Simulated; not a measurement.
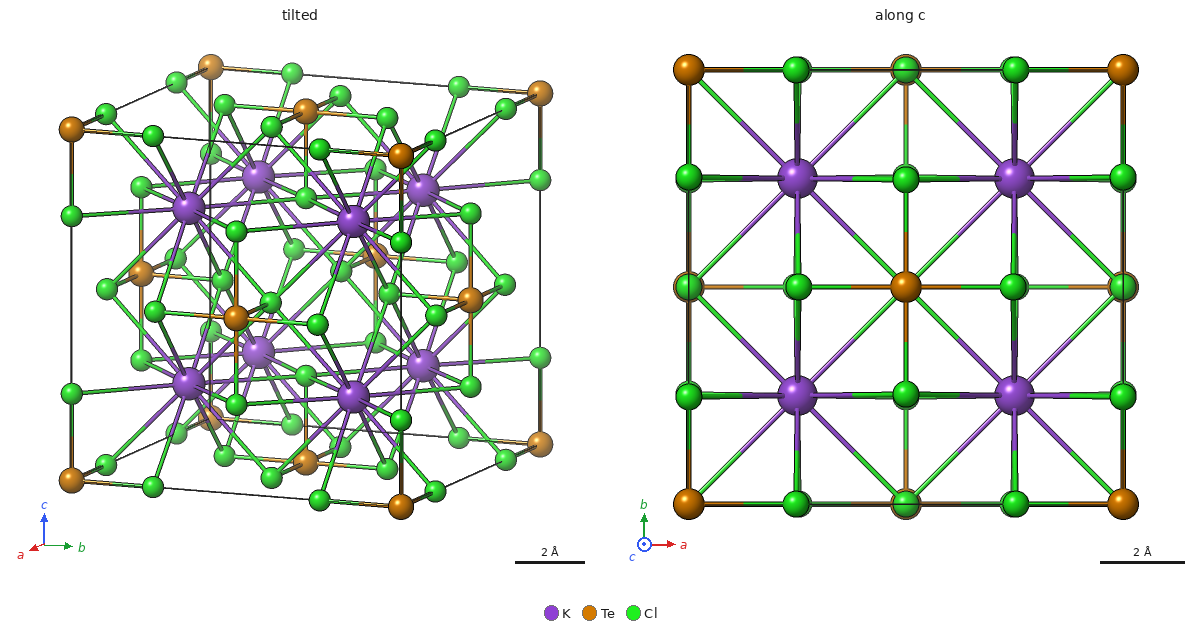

Ball-and-stick representation of a periodic structure, projected slightly off an axis and along the c axis. Atoms at the boundary of the conventional unit cell (the box) are drawn once for each face, edge or corner they touch. Cell: a = 10.39 Å, b = 10.39 Å, c = 10.39 Å, α = 90.00°, β = 90.00°, γ = 90.00°.

Origin: a generated cell, made by putting these elements into a known structure type (the compound may or may not exist in this form); unrelaxed. The program was used for an electronic-structure calculation on it.

**Give a description of the structure.**

Its composition is K2TeCl6. It belongs to space group Fm-3m (No. 225) and has a face-centred cubic lattice. The cell has 36 atoms, namely 8 K, 4 Te, 24 Cl. K bonds to twelve Cl in a cuboctahedral arrangement at about 3.7 Å. Te sits among six Cl in an octahedral arrangement at about 2.6 Å. Each Cl is bonded to four K and one Te in a distorted square pyramidal arrangement (about 3.7 Å to K, 2.6 Å to Te). With all bonds counted the structure is a three-dimensional framework. Leaving out the bonds to K, what remains is separate TeCl6 groups.

The calculation: DFT, PAW plane waves, r2SCAN, with plane waves to 500 eV, k-points about 0.21 Å⁻¹ apart, Gaussian smearing of 0.041 eV, no spin polarisation.

**Is it conducting or gapped at this level?**

A semiconductor at this level, with a gap of 2.84 eV on the k-mesh.

**List the Bader charges.**

K +0.91 e; Te +1.81 e; Cl -0.61 e.

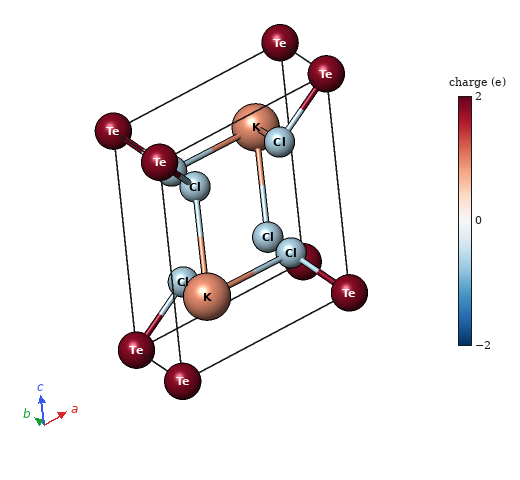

The atoms coloured by those charges. The run's cell of 9 atoms is drawn, so axes and origin can differ from the first picture.

**Do the forces and the stress vanish for this geometry?**

No. The largest force is 0.11 eV/Å, on Cl. The pressure is -1.0 GPa, so the cell would contract.

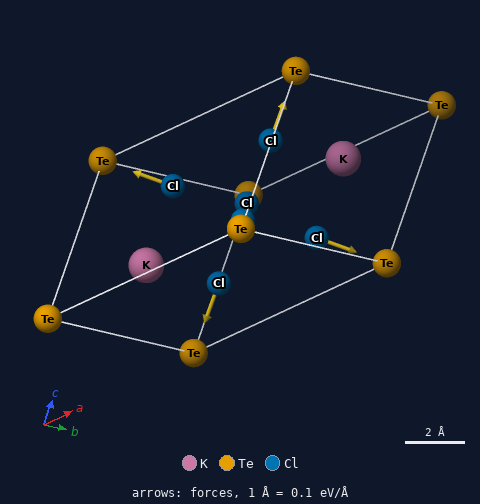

The forces as arrows. The run's cell of 9 atoms is drawn, so axes and origin can differ from the first picture.

Time and hardware: the run behind this (9 atoms in its input) took 1.7 min of wall time on one thread (processor not recorded). The program was a development build.
